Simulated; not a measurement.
# The black phosphorene bilayer (AB) under a gate, part 2 of 4

How does the black phosphorene bilayer (AB) take up charge from its gate?

Plane-wave DFT, PBE-D3(BJ), built-in PAW.

So far. Step 2 (Relaxation): The lattice constant a goes from 4.620 to 4.320 Å.

## 3. Gated layer, added electrons 0, start network

The slab is cut off from its images along the normal. A charged sheet stands for each gate, the layer takes the opposite charge, and a barrier ahead of the sheet keeps electrons from leaking to it. The uncharged case sets the zero; a dense mesh is needed because few carriers fill a small part of the zone.

The cell differs from the one that the last finished run ended in (c 46.380 → 44.938 Å).

Input file input.yaml:

```yaml
crystal:
  lattice:
    - [4.3201100817, 0.0, 0.0]
    - [0.0, 3.3061794211, 0.0]
    - [0.0, 0.0, 44.9381342723]
  atoms:
    - { symbol: P, position: [0.0794160271, 0.0, 0.4194655676] }
    - { symbol: P, position: [0.4226889962, 0.5, 0.4194774003] }
    - { symbol: P, position: [0.9233986119, 0.0, 0.4671880254] }
    - { symbol: P, position: [0.5786526742, 0.5, 0.4672020784] }
    - { symbol: P, position: [0.0766013881, 0.5, 0.5328119746] }
    - { symbol: P, position: [0.4213473258, 0.0, 0.5327979216] }
    - { symbol: P, position: [0.9205839729, 0.5, 0.5805344324] }
    - { symbol: P, position: [0.5773110038, 0.0, 0.5805225997] }
  periodic: [true, true, false]
  symmetry: { detect: true }
kpoints:
  mp_grid: { grid: [32, 44, 1] }
  band_path:
    path:
      - [0, 0, 0]
      - [0.5, 0, 0]
      - [0.5, 0.5, 0]
      - [0, 0, 0]
      - [0, 0.5, 0]
      - [0.5, 0.5, 0]
    npoints: 16
hamiltonian:
  xc: pbe
  dispersion: d3bj
scf:
  occupations: { method: fermi_dirac, width: 0.02585 }
  convergence: { dr2_threshold: 1.0e-10 }
output:
  forces: true
  eigenvalues: true
  dos: { projected: true, e_range: [-3, 3], de: 0.01 }
  write_potential: true
  write_density: true
  volumetric_format: npy
  elf: true
external_charges:
  - { charge: 0, barrier: 10, axis: 3, height: 28.588, sigma: 0.25 }
```

Started as:

```sh
$ dft run input.yaml --threads 8 --pin off --max-ram 12288MiB --backend cpu --events-out ev --progress --plain --runs-dir out
```

Numbers of over 12 decimals in the logs are rounded to 6 here.

The program printed:

```text
[...]
Crystal: 8 atoms, lattice volume = 641.854 Å³
Basis set: ecut = 420 eV, 12551 PW (Γ), exchange–correlation on 60×48×640 points (8 copies of the dense FFT grid, shifted against one another)
Bands: 28, of which v1, the nominal top of the filled ones, is band 20 counted from 1 (19 counted from 0)
Symmetry: 2 space group operations
k-points: 391 of 1408 (time reversal used)
[...]
SCF iter   1: F=—  HF=-6047.676950 eV  |F-HF|=—  |Δ(HF+E_count)|=         —  Δρ=1.32e-3  dr2=6.19e-2  ethr=1.77e-3  ⟨swp⟩=15.4  Hψ=107398  notcnv=0  defer=39
[...]
SCF iter  11: F=-6047.672056 eV  HF=-6047.672056 eV  |F-HF|=3.55e-11  |Δ(HF+E_count)|=  4.84e-10  Δρ=5.53e-8  dr2=7.54e-11  ethr=1.00e-12  ⟨swp⟩=22.6  Hψ=113245  notcnv=0
SCF 1 converged in 11 iterations: F = -6047.672056 eV  dr2 = 7.54e-11
[...]
NSCF: frozen V_eff on 81 k-points
[...]
SCF converged after 11 iterations
Free energy (F): -6047.672056 eV
[...]
Internal energy: -6047.671933 eV  (E = F + TS)
E sigma→0 (E₀):  -6047.671995 eV
Entropy (-TS):   -0.000122 eV (-0.015 meV/atom)
Fermi energy:    -4.191992 eV
[...]
--- Forces (eV/Å), atoms and charges each counted from 1 ---
  atom   1  P      0.00134998    -0.00000000    -0.00428038
  atom   2  P     -0.00156907     0.00000000    -0.00401964
  atom   3  P     -0.00367444     0.00000000     0.00129231
  atom   4  P      0.00325305    -0.00000000     0.00153269
  atom   5  P     -0.00198967    -0.00000000    -0.00027223
  atom   6  P      0.00237176     0.00000000    -0.00050209
  atom   7  P      0.01518521     0.00000000    -0.11473524
  atom   8  P     -0.01492678    -0.00000000    -0.11476437
  external charge   1     0.00000000     0.00000000     0.23574984
  max |Σ_I F_I| component, the external charges' with the atoms': 8.87e-7 eV/Å
--- Band table (eV; the first three rows and the last of 391) ---
  k-point 0: bands = [... 16 lower, -6.5422, -6.5083, -5.2451, -4.2538, -4.1229, -3.4806, -3.4494, -3.1697, ... 4 higher]
  k-point 1: bands = [... 16 lower, -6.5527, -6.5382, -5.2385, -4.2573, -4.1173, -3.4445, -3.4251, -3.1176, ... 4 higher]
  k-point 2: bands = [... 16 lower, -6.6770, -6.5263, -5.2222, -4.2705, -4.1006, -3.4298, -3.2632, -2.9649, ... 4 higher]
  k-point 390: bands = [... 16 lower, -6.3222, -6.3215, -6.3058, -6.3050, -2.3279, -2.3245, -2.3183, -2.3149, ... 4 higher]
```

It took 3 min on 8 threads of Arm Neoverse V1, shared host; peak memory 5.2 GiB; 24 min of CPU time.

This step gave:

```yaml
energy_at_zero_smearing: -6047.6720 eV
gap_along_the_path: 0.1309 eV
smallest_direct_gap_along_the_path: 0.1309 eV
gap_the_smaller_of_path_and_mesh: 0.1309 eV
potential_beyond_the_upper_barrier_and_gate_less_the_barrier_from_the_fermi_level: 4.032 eV
```

Running mean over a fixed 2.7 Å (it still follows the layers) of the planar mean; beyond a gate it holds the 10 eV model barrier. The electron's electrostatic potential energy less the Fermi level by z:

```csv
z (Å),electron's electrostatic potential energy less the Fermi level (eV)
4,4.35
6,4.35
8,4.35
10,4.35
12,4.35
14,4.35
16,4.27
18,-4.04
20,-9.82
22,-4.42
24,-6.49
26,-6.50
28,5.57
30,13.8
32,14.0
34,14.0
36,14.0
38,14.0
40,14.0
```

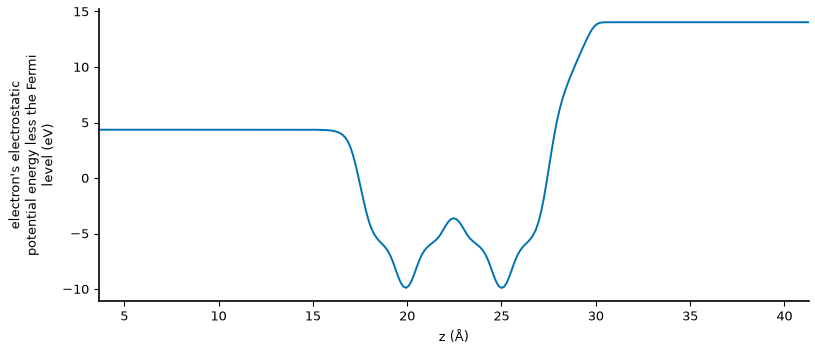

Electron's electrostatic potential energy less the Fermi level against z.

The density of states has structure finer than the step of the table below, so its rows give means over 0.25 eV, whole bins alone (the curve runs from -3 to 1.24 eV). Peaks (eV: height): -2.800: 4.42, -2.560: 4.40, -2.430: 5.61, -1.960: 6.64, -1.680: 5.19, -1.620: 6.02, 0.580: 4.18.

Table of density of states by energy, zero at the Fermi level of the run, which the smearing sets inside the gap; means over each step:

```csv
energy (eV),density of states (states/eV a cell)
-2.75,3.82
-2.50,4.23
-2.25,4.79
-2.00,5.71
-1.75,4.74
-1.50,4.07
-1.25,2.28
-1.00,1.79
-0.75,1.14
-0.50,0.377
-0.25,0.258
0.00,0.0789
0.25,0.712
0.50,2.37
0.75,3.35
1.00,3.56
```

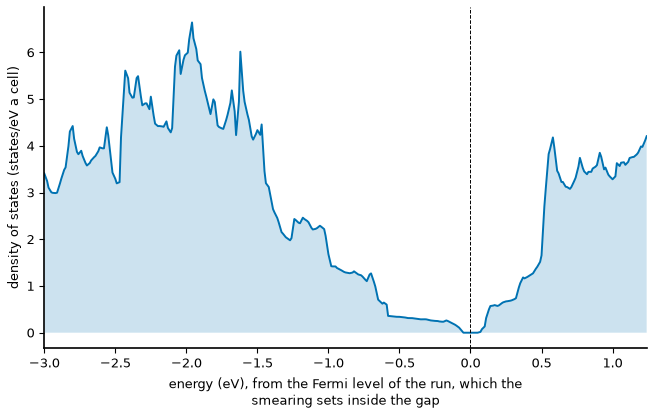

Density of states against energy.

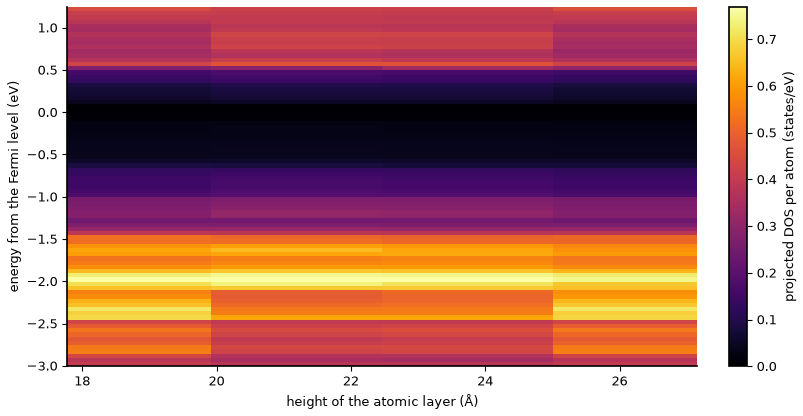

Projected DOS per atom over height of the atomic layer and energy from the Fermi level. Layers: P2 P2 P2 P2 from below.

Electronic bands along the path, in eV, zero at the Fermi level of the run, which the smearing sets inside the gap:

```csv
point,band 17,band 18,band 19,band 20,band 21,band 22,band 23,band 24
Γ,-2.35,-2.32,-1.05,-0.06,0.07,0.71,0.74,1.02
X,-1.51,-1.51,-1.25,-1.25,1.42,1.43,1.46,1.48
S,-2.13,-2.13,-2.11,-2.11,1.86,1.87,1.87,1.88
Γ,-2.35,-2.32,-1.05,-0.06,0.07,0.71,0.74,1.02
Y,-2.86,-2.86,-2.48,-2.48,0.69,0.69,0.77,0.77
S,-2.13,-2.13,-2.11,-2.11,1.86,1.87,1.87,1.88
```

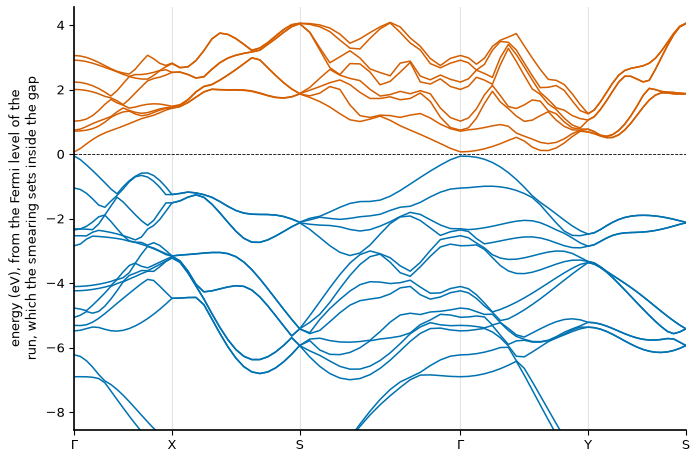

Electronic bands along the path; lines of filled and empty bands in two colours.

Force by atom:

```csv
atom,x (eV/Å),y (eV/Å),z (eV/Å),size
P1,0.001,0.000,-0.004,0.004
P2,-0.002,0.000,-0.004,0.004
P3,-0.004,0.000,0.001,0.004
P4,0.003,0.000,0.002,0.004
P5,-0.002,0.000,0.000,0.002
P6,0.002,0.000,-0.001,0.002
P7,0.015,0.000,-0.115,0.116
P8,-0.015,0.000,-0.115,0.116
```

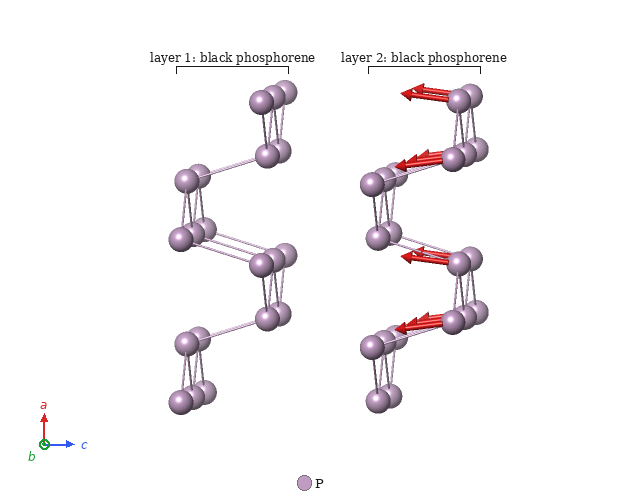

Force as arrows, the longest 0.116 eV/Å. 2×2×1 cells are drawn. Some periodic images of atoms are drawn too.

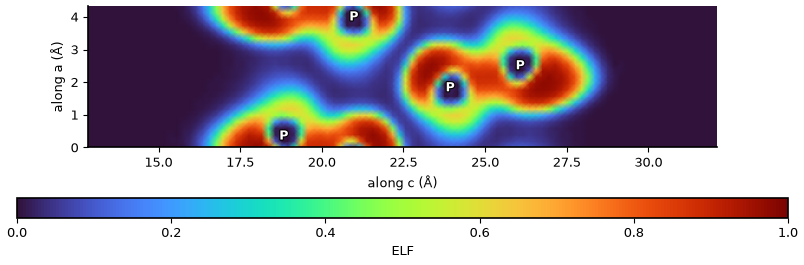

ELF in the ca plane at fractional y = 0.000, with atoms of P within 0.2 Å of it. It is the smooth field of the valence electrons, not physical close to the nuclei. The far vacuum is left out of the map.

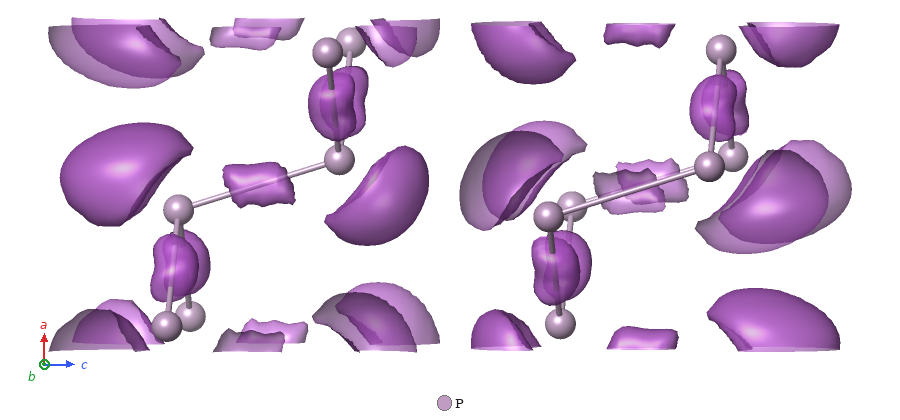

Surface of ELF = 0.85.

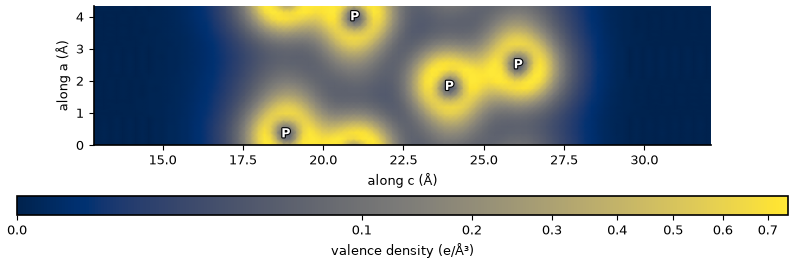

Valence density in the ca plane at fractional y = 0.000, with atoms of P within 0.2 Å of it. It is the smooth field of the valence electrons, not physical close to the nuclei. The colour scale is stretched toward low values. The far vacuum is left out of the map.

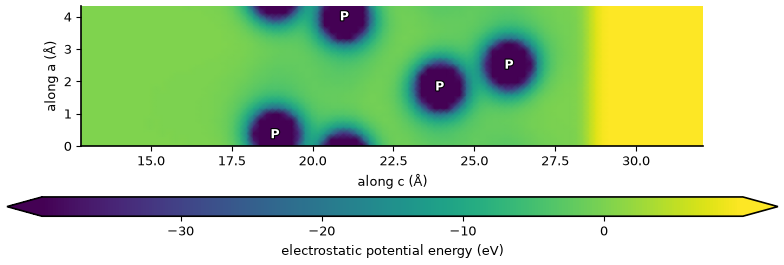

Electrostatic potential energy in the ca plane at fractional y = 0.000, with atoms of P within 0.2 Å of it. With pseudopotentials it is smooth inside the atoms' cores, unlike the true potential. The far vacuum is left out of the map.

The gap, the smaller of path and mesh, is 0.131 eV.

## 4. Gated layer, added electrons 1×10¹³ per cm², start atoms

input.yaml, the sections that differ from step 3:

```yaml
total_charge: -0.014283
kpoints:
  mp_grid: { grid: [32, 44, 1] }
output:
  forces: true
  eigenvalues: true
  write_potential: true
  write_density: true
  volumetric_format: npy
external_charges:
  - { charge: 0, barrier: 10, axis: 3, height: 28.588, sigma: 0.25 }
  - { charge: 0.014283, axis: 3, height: 30.088, sigma: 0.33 }
# crystal, hamiltonian, scf: as in step 3
```

The program printed:

```text
[...]
Crystal: 8 atoms, lattice volume = 641.854 Å³
Basis set: ecut = 420 eV, 12551 PW (Γ), exchange–correlation on 60×48×640 points (8 copies of the dense FFT grid, shifted against one another)
Bands: 29, of which v1, the nominal top of the filled ones, is band 20 counted from 1 (19 counted from 0)
Symmetry: 2 space group operations
k-points: 391 of 1408 (time reversal used)
[...]
SCF iter   1: F=—  HF=-6048.082762 eV  |F-HF|=—  |Δ(HF+E_count)|=         —  Δρ=1.91e-2  dr2=1.67e0  ethr=3.10e-3  ⟨swp⟩=16.5  Hψ=115020  notcnv=0  defer=1
[...]
SCF iter  13: F=-6047.725076 eV  HF=-6047.725076 eV  |F-HF|=3.57e-10  |Δ(HF+E_count)|=  8.97e-10  Δρ=3.49e-8  dr2=7.00e-12  ethr=1.00e-12  ⟨swp⟩=24.5  Hψ=114206  notcnv=0
SCF 1 converged in 13 iterations: F = -6047.725076 eV  dr2 = 7.00e-12
[...]
SCF converged after 13 iterations
Free energy (F): -6047.725076 eV
[...]
Internal energy: -6047.724402 eV  (E = F + TS)
E sigma→0 (E₀):  -6047.724739 eV
Entropy (-TS):   -0.000674 eV (-0.084 meV/atom)
Fermi energy:    -3.835448 eV
[...]
--- Forces (eV/Å), atoms and charges each counted from 1 ---
  atom   1  P      0.00173178    -0.00000000    -0.00883937
  atom   2  P     -0.00191202     0.00000000    -0.00858761
  atom   3  P      0.00146378     0.00000000     0.00647927
  atom   4  P     -0.00193311    -0.00000000     0.00662988
  atom   5  P     -0.01063805    -0.00000000    -0.00822305
  atom   6  P      0.01101532     0.00000000    -0.00852597
  atom   7  P      0.01260767     0.00000000    -0.11158476
  atom   8  P     -0.01233537    -0.00000000    -0.11180172
  external charge   1     0.00000000     0.00000000     0.24574303
  external charge   2     0.00000000     0.00000000    -0.00128957
  max |Σ_I F_I| component, the external charges' with the atoms': 1.31e-7 eV/Å
--- Band table (eV; the first three rows and the last of 391) ---
  k-point 0: bands = [... 16 lower, -6.2919, -6.2510, -4.9950, -4.0021, -3.8767, -3.2279, -3.2008, -2.9148, ... 5 higher]
  k-point 1: bands = [... 16 lower, -6.2953, -6.2879, -4.9883, -4.0056, -3.8711, -3.1959, -3.1725, -2.8626, ... 5 higher]
  k-point 2: bands = [... 16 lower, -6.4191, -6.2760, -4.9722, -4.0188, -3.8544, -3.1812, -3.0106, -2.7097, ... 5 higher]
  k-point 390: bands = [... 16 lower, -6.0912, -6.0904, -6.0362, -6.0353, -2.0948, -2.0917, -2.0534, -2.0503, ... 5 higher]
```

Wall time 3.2 min (8 threads); peak memory 5.3 GiB.

This step gave:

| Property | Result |
| --- | --- |
| energy at zero smearing | -6047.7247 eV |
| potential beyond the upper barrier and gate, less the barrier, from the Fermi level | 3.397 eV |

Force by atom:

```csv
atom,x (eV/Å),y (eV/Å),z (eV/Å),size
P1,0.002,0.000,-0.009,0.009
P2,-0.002,0.000,-0.009,0.009
P3,0.001,0.000,0.006,0.007
P4,-0.002,0.000,0.007,0.007
P5,-0.011,0.000,-0.008,0.013
P6,0.011,0.000,-0.009,0.014
P7,0.013,0.000,-0.112,0.112
P8,-0.012,0.000,-0.112,0.112
```

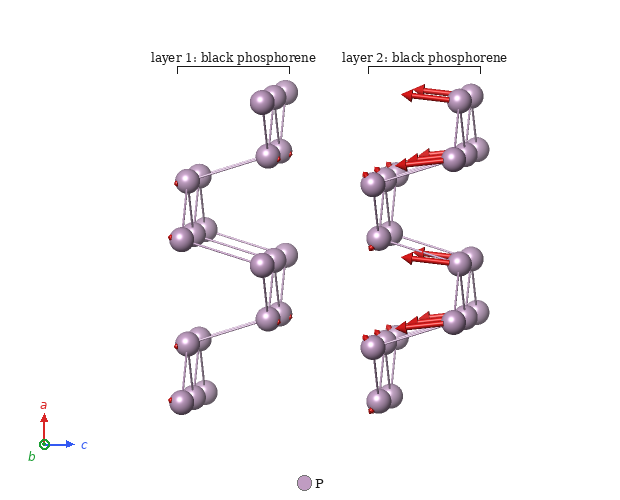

Force as arrows, the longest 0.112 eV/Å. 2×2×1 cells are drawn. Some periodic images of atoms are drawn too.

Against the uncharged case this takes +0.63 V.

## 5. Gated layer, added electrons -1×10¹³ per cm², start atoms

input.yaml, as its differences from that of step 4:

```diff
@@ -16,3 +16,3 @@
   symmetry: { detect: true }
-total_charge: -0.014283
+total_charge: 0.014283
 kpoints:
@@ -33,2 +33,2 @@
   - { charge: 0, barrier: 10, axis: 3, height: 28.588, sigma: 0.25 }
-  - { charge: 0.014283, axis: 3, height: 30.088, sigma: 0.33 }
+  - { charge: -0.014283, axis: 3, height: 30.088, sigma: 0.33 }
```

The program printed:

```text
[...]
Crystal: 8 atoms, lattice volume = 641.854 Å³
Basis set: ecut = 420 eV, 12551 PW (Γ), exchange–correlation on 60×48×640 points (8 copies of the dense FFT grid, shifted against one another)
Bands: 28, of which v1, the nominal top of the filled ones, is band 20 counted from 1 (19 counted from 0)
Symmetry: 2 space group operations
k-points: 391 of 1408 (time reversal used)
[...]
--- Band table (eV; the first three rows and the last of 391) ---
  k-point 0: bands = [... 16 lower, -6.7946, -6.7656, -5.5004, -4.5090, -4.3741, -3.7387, -3.7006, -3.4258, ... 4 higher]
  k-point 1: bands = [... 16 lower, -6.8100, -6.7906, -5.4938, -4.5125, -4.3685, -3.6958, -3.6833, -3.3736, ... 4 higher]
  k-point 2: bands = [... 16 lower, -6.9342, -6.7787, -5.4775, -4.5257, -4.3519, -3.6810, -3.5214, -3.2210, ... 4 higher]
  k-point 390: bands = [... 16 lower, -6.5828, -6.5819, -6.5545, -6.5535, -2.5976, -2.5928, -2.5554, -2.5506, ... 4 higher]
[key lines of the parts left out:]
SCF converged after 13 iterations
Free energy (F): -6047.609643 eV
Fermi energy:    -4.588209 eV
```

Run time: 3.1 min. Hardware: 8 threads; peak memory 5.2 GiB; 24 min of CPU time.

Against the uncharged case this takes -0.68 V.

## 6. Gated layer, added electrons 3×10¹³ per cm², start atoms

input.yaml, as its differences from that of step 5:

```diff
@@ -16,3 +16,3 @@
   symmetry: { detect: true }
-total_charge: 0.014283
+total_charge: -0.042849
 kpoints:
@@ -33,2 +33,2 @@
   - { charge: 0, barrier: 10, axis: 3, height: 28.588, sigma: 0.25 }
-  - { charge: -0.014283, axis: 3, height: 30.088, sigma: 0.33 }
+  - { charge: 0.042849, axis: 3, height: 30.088, sigma: 0.33 }
```

The program printed:

```text
[...]
Crystal: 8 atoms, lattice volume = 641.854 Å³
Basis set: ecut = 420 eV, 12551 PW (Γ), exchange–correlation on 60×48×640 points (8 copies of the dense FFT grid, shifted against one another)
Bands: 29, of which v1, the nominal top of the filled ones, is band 20 counted from 1 (19 counted from 0)
Symmetry: 2 space group operations
k-points: 391 of 1408 (time reversal used)
[...]
--- Band table (eV; the first three rows and the last of 391) ---
  k-point 0: bands = [... 16 lower, -5.7902, -5.7330, -4.4975, -3.4984, -3.3891, -2.7275, -2.7020, -2.4031, ... 5 higher]
  k-point 1: bands = [... 16 lower, -5.7862, -5.7770, -4.4909, -3.5019, -3.3835, -2.6971, -2.6721, -2.3508, ... 5 higher]
  k-point 2: bands = [... 16 lower, -5.8995, -5.7742, -4.4749, -3.5150, -3.3669, -2.6823, -2.5103, -2.1975, ... 5 higher]
  k-point 390: bands = [... 16 lower, -5.6248, -5.6239, -5.5039, -5.5029, -1.6326, -1.6289, -1.5241, -1.5204, ... 5 higher]
[key lines of the parts left out:]
SCF converged after 12 iterations
Free energy (F): -6047.808127 eV
Fermi energy:    -3.277435 eV
```

Run time: 3.1 min. Hardware: 8 threads; peak memory 5.3 GiB; 25 min of CPU time.

Against the uncharged case this takes +1.74 V.

(Part 2 of 4 ends here.)

[Logs are printed without paths, hosts, clocks, repeated set-up lines and the standing remarks that a program may print on its own settings, such as how far it seeks lower states.]

[Hosts, paths, dates, database ids (printed as entryN), source tags and the programs' standing remarks are cut or masked in the printed files.]

[Maps of the electrostatic potential energy from the program leave out the sawtooth potential of an applied field or a dipole correction, so their vacuum need not be flat; planar profiles and work functions include it.]
